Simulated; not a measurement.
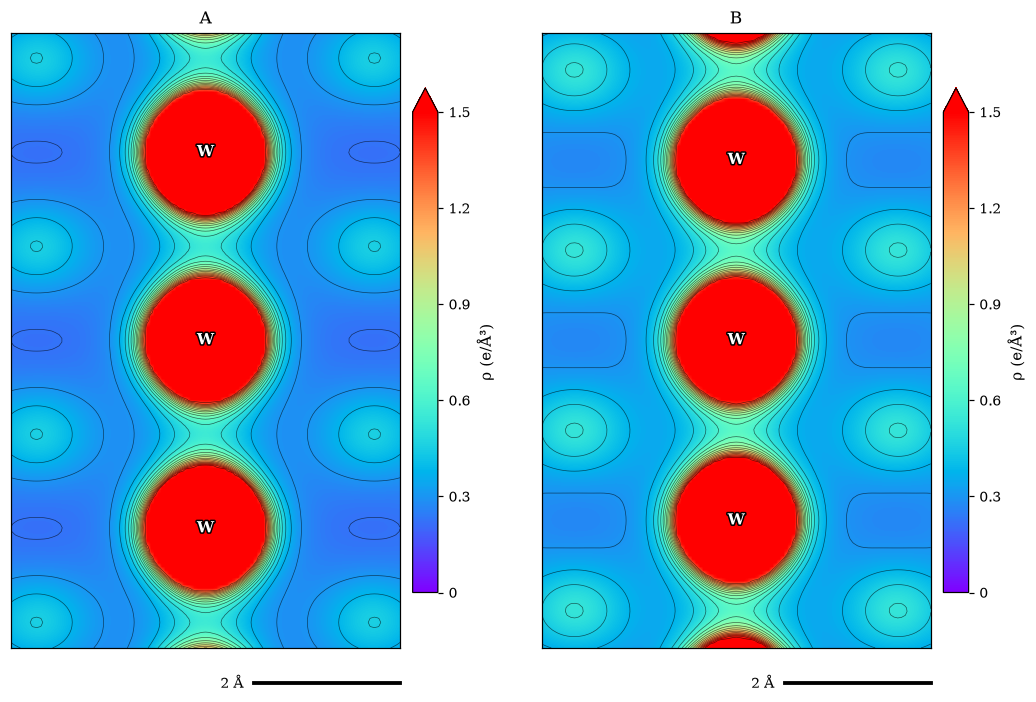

W. The valence electron density of two cells that differ in size, on the (100) plane of each (indices in the axes of the calculation cell), at one length scale and on one colour scale; one has 14.1 and the other 16.1 Å³ an atom.

Computed with DFT, PBEsol, plane waves (420 eV) with PAW, scalar-relativistic.

The larger cell:

```xyz
3
Lattice="4.6416 0.0000 0.0000 -2.3208 4.0197 0.0000 0.0000 0.0000 2.5833" Properties=species:S:1:pos:R:3 pbc="T T T"
W     0.0000    0.0000    0.0000
W     0.0000    2.6798    1.2917
W     2.3208    1.3399    1.2917
```

The smaller cell: a = 4.448 Å, b = 4.448 Å, c = 2.476 Å, α = 90.00°, β = 90.00°, γ = 120.00°.

**Which panel shows the smaller cell, and what does the compression change?**

Panel B is the smaller cell, by 12 % in volume. From the larger cell to the smaller, the shortest W–W contact goes from 2.58 to 2.48 Å, and the density at its midpoint from 0.56 to 0.65 e/Å³.

Timing: of two timed runs behind this (inputs of 3 atoms), the shorter took 3.2 s of wall time and the longer 4.4 s, on 2 threads of Intel Xeon Platinum 8488C (Sapphire Rapids). Among them: PBEsol equation of state, 3.2 s. The hosts were shared with other jobs. The program was a development build.
